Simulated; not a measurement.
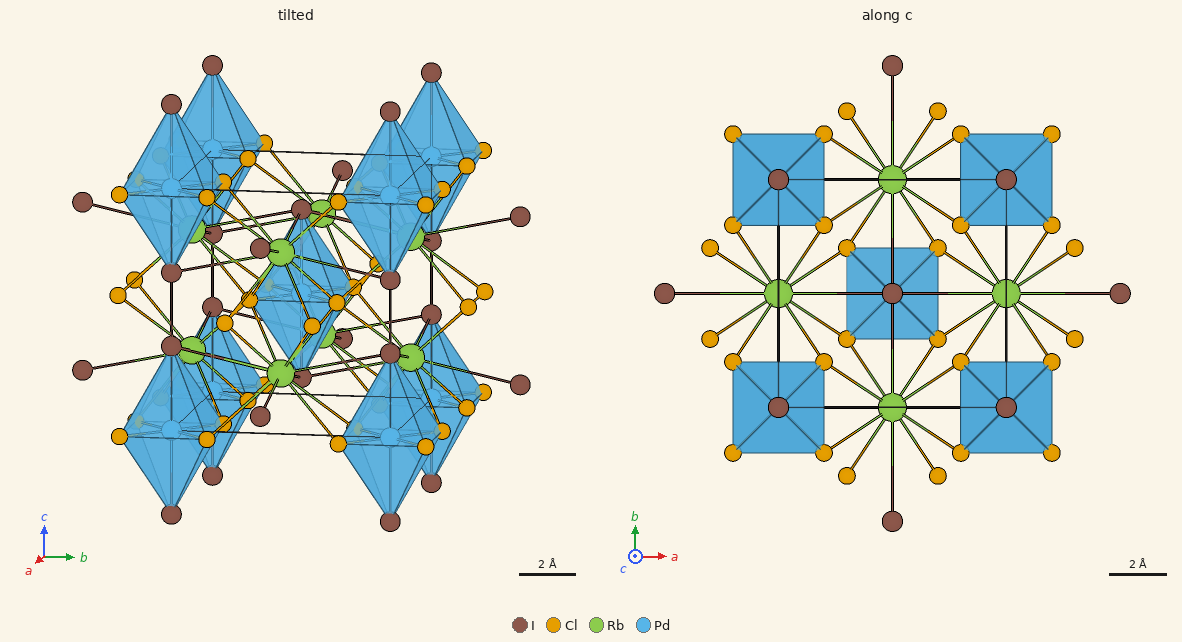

Drawn in the polyhedral manner and seen slightly off an axis and along the c axis. The frame is the conventional unit cell; atoms at its boundary are shown with their periodic copies. Some atoms of the next cells are drawn as well. Cell: a = 8.05 Å, b = 8.05 Å, c = 8.89 Å, α = 90.00°, β = 90.00°, γ = 90.00°.

Note that this is a generated cell, made by putting these elements into a known structure type (the compound may or may not exist in this form), and that it hasn't been relaxed. It was the input of a calculation with the program.

Q: Notes on the structure:

A: Its composition is Rb2PdI2Cl4. Its lattice is body-centred tetragonal, its space group I4/mmm (No. 139). With Z = 2, the cell contains 4 Rb, 2 Pd, 4 I, 8 Cl. Each I atom has four Rb, one I and one Pd (about 4.1 Å to Rb, 2.7 Å to I, 3.1 Å to Pd) around it. Each Cl atom is coordinated by four Rb and one Pd (about 3.7 Å to Rb, 2.3 Å to Pd). The neighbours of Rb are eight Cl and four I (about 3.7 Å to Cl, 4.1 Å to I). Pd is coordinated by four Cl and two I in a distorted octahedral arrangement (about 2.3 Å to Cl, 3.1 Å to I). With all bonds counted the structure is a three-dimensional framework. Leaving out the bonds to Rb, what remains is PdI2Cl4 chains along [001].

Calculation details: unnamed code, DFT, PAW plane waves, PBE; a cutoff energy of 420 eV, k-points about 0.22 Å⁻¹ apart, Gaussian smearing of 0.028 eV, no spin polarisation.

Q: What is the band gap, if any?

A: A semiconductor at this level, with a gap of 1.11 eV on the k-mesh.

Q: Predict the Bader charges.

A: Rb +0.88 e; Pd +0.60 e; I -0.08 e; Cl -0.55 e.

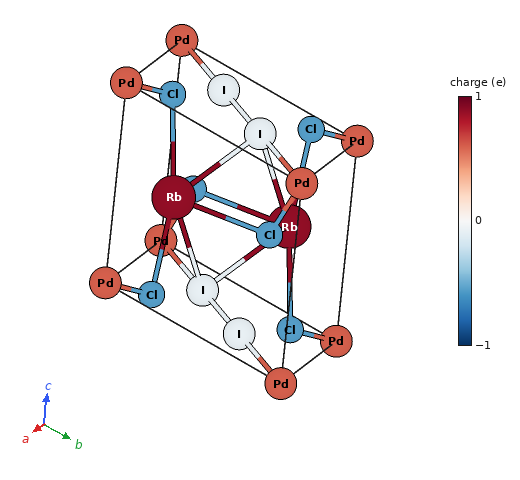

The atoms coloured by those charges. The run's cell of 9 atoms is drawn, so axes and origin can differ from the first picture.

Q: Are forces and stress small enough to call this relaxed?

A: No. The largest force is 0.92 eV/Å, on I. The pressure is 1.9 GPa, so the cell would expand.

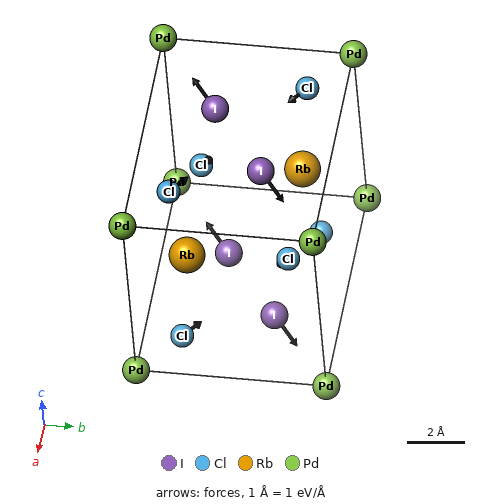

The forces as arrows. The run's cell of 9 atoms is drawn, so axes and origin can differ from the first picture.

Timing: the run behind this (9 atoms in its input) took 91 s on one thread (processor not recorded). The program was a development build.
